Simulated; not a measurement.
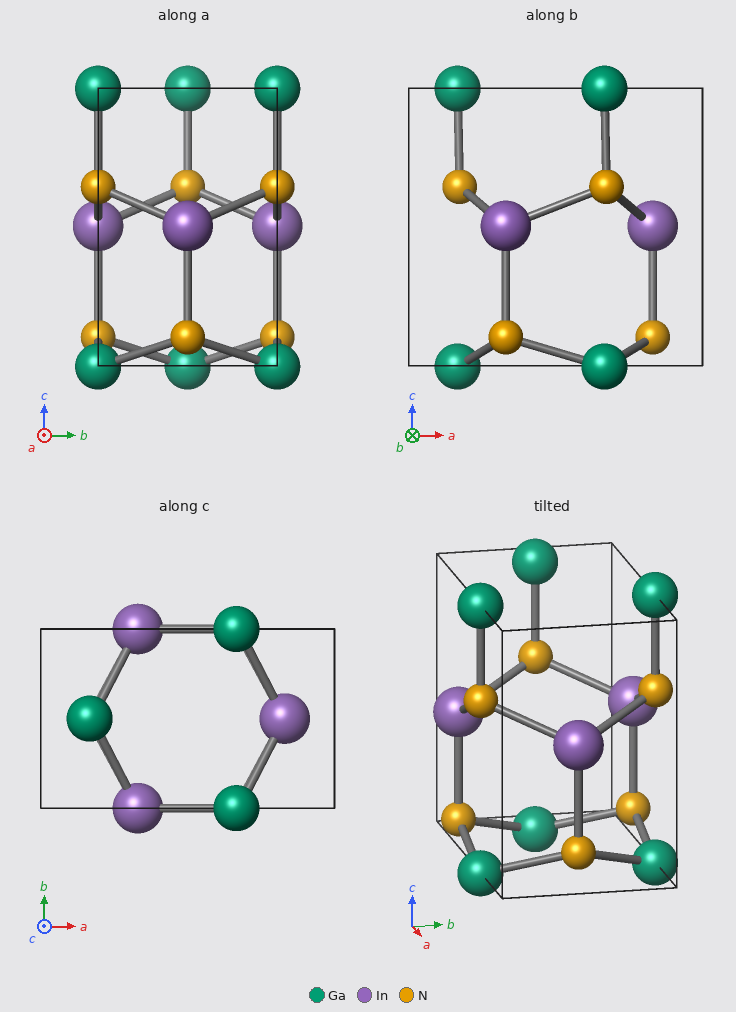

This ball-and-stick model is shown along the a axis, along the b axis, along the c axis and slightly off an axis. The parallelepiped is the conventional unit cell.

Lattice parameters: a = 5.8186 Å, b = 3.5495 Å, c = 5.5048 Å, α = 90.000°, β = 90.000°, γ = 90.000°.

Give the structure in the form of a CIF in P1 with every atom of the cell, with free fractional coordinates to two decimals.

```cif
data_structure
_symmetry_space_group_name_H-M 'P 1'
_symmetry_Int_Tables_number 1
_cell_length_a 5.8186
_cell_length_b 3.5495
_cell_length_c 5.5048
_cell_angle_alpha 90.000
_cell_angle_beta 90.000
_cell_angle_gamma 90.000
_cell_volume 113.69
loop_
_atom_site_label
_atom_site_type_symbol
_atom_site_fract_x
_atom_site_fract_y
_atom_site_fract_z
_atom_site_occupancy
Ga1 Ga 0.67 0.00 0.00 1
In1 In 0.33 0.00 0.50 1
N1 N 0.67 0.00 0.64 1
N2 N 0.33 0.00 0.10 1
Ga2 Ga 0.17 0.50 0.00 1
In2 In 0.83 0.50 0.50 1
N3 N 0.17 0.50 0.64 1
N4 N 0.83 0.50 0.10 1
```

Provenance: a structure type filled with these elements by a generator (whether the compound takes this form wasn't checked). The cell was then strained or its atoms displaced on purpose. A calculation with the program used it as input.

At this level of theory the cell isn't at rest (stretched, at -8 GPa), so its distances can differ from those at equilibrium, the more so the softer the solid.

Run time: the r2SCAN single point behind this (4 atoms in its input) needed 15 s of wall time on 4 threads (processor not recorded). Launch command: `dft run input.yaml --threads 4 --pin off --max-ram 3686MiB --backend cpu --events-out ev --progress --plain --runs-dir out`. The program was a development build.
